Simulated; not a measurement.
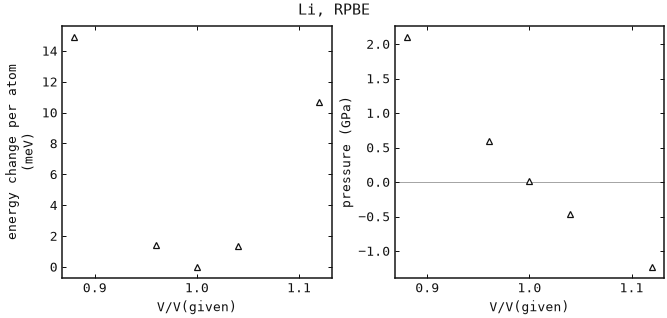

The plot gives the computed energy change per atom and pressure against V/V(given) for Li, space group R-3m (No. 166).

Cell as given: a = 7.778 Å, b = 7.778 Å, c = 7.778 Å, α = 23.03°, β = 23.03°, γ = 23.03°; 3 atoms.

How it was computed, with an electronic-structure code: plane-wave DFT, scalar-relativistic PAW made under PBE with cores redone for the functional, no dispersion; the given relaxed cell is scaled uniformly, energy at zero smearing counts from the unscaled cell, pressure at the given Fermi-Dirac smearing is positive in compression. Level: RPBE, no spin polarisation.

wave cutoff 420 eV; smearing width 0.1 eV; k mesh 13×13×13.

V(given) is 21.06 Å³/atom.

The points at V/V(given) 0.92 and 1.08 are left out of the plot. What values does the calculation give there?

```json
{"V/V(given)": "0.92", "energy change per atom (meV)": "6.19", "pressure (GPa)": "1.28"}
{"V/V(given)": "1.08", "energy change per atom (meV)": "5.04", "pressure (GPa)": "-0.88"}
```

Timing: 7 timed runs behind this (RPBE equation of state; inputs of 3 atoms) took 5.3 to 8.1 s of wall time each (median 6.4 s), on 2 threads (processor not recorded). The program was a development build.
